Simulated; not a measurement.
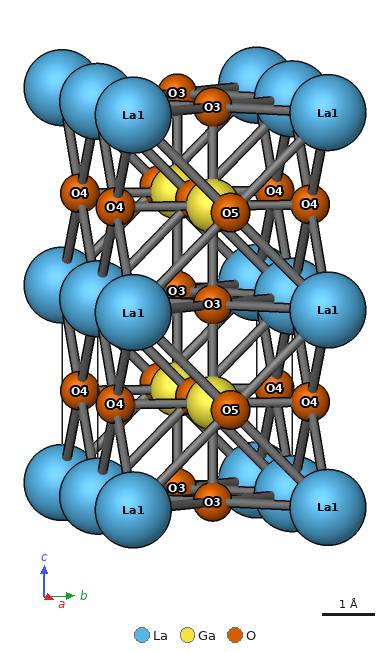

Reference structure: a crystal of LaGaO₃ (built on the cubic perovskite type) at its r2SCAN-relaxed geometry. A ball-and-stick model of the cell of the calculation, repeated 2 × 1 × 2 with one cell outlined, seen from a free direction.

Method: DFT, HSE06, plane waves, PAW. Settings: plane-wave cutoff 420 eV; k-point mesh 4 × 4 × 4; occupations fixed; no spin polarisation.

Change: The cell is strained by +4.2 % along c and −5.0 % across it (volume −5.9 %). The atoms and the free axis were relaxed with r2SCAN under that strain, and this is a single point on that geometry.

Question: What does the calculation give for the changed structure?

Answer: Near-neighbour distances before and after: La–O 2.742 → 2.605 to 2.735 Å, Ga–O 1.939 → 1.842 to 2.021 Å. The space group (tolerance 0.01 Å) goes from Pm-3m (No. 221) to P4/mmm (No. 123). Energy change: +75.2 meV per atom. Pressure: −1.1 GPa before, 15.0 GPa after. The principal stresses (compression positive) are −1.3 GPa along c and 23.2 GPa across it. All forces vanish by symmetry. The band gap goes from 4.73 to 3.73 eV.

The changed structure in the same view:

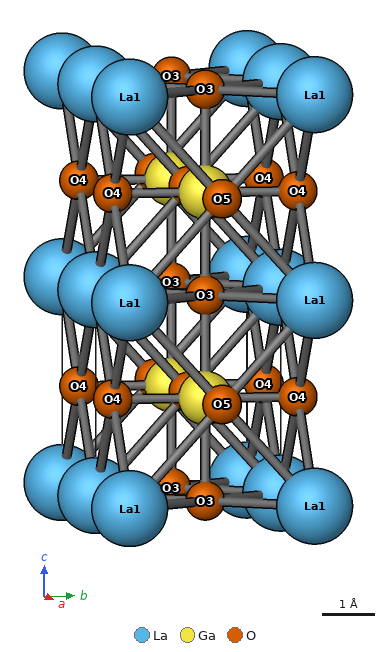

Run times: of two timed runs behind this (HSE06 single point; inputs of 5 atoms), the shorter took 2.2 min of wall time and the longer 3.6 min, on 2 threads (processor not recorded). Launch command: `dft run input.yaml --threads 2 --pin off --max-ram 2211MiB --backend cpu --events-out ev --progress --plain --runs-dir out`. The program was a development build.
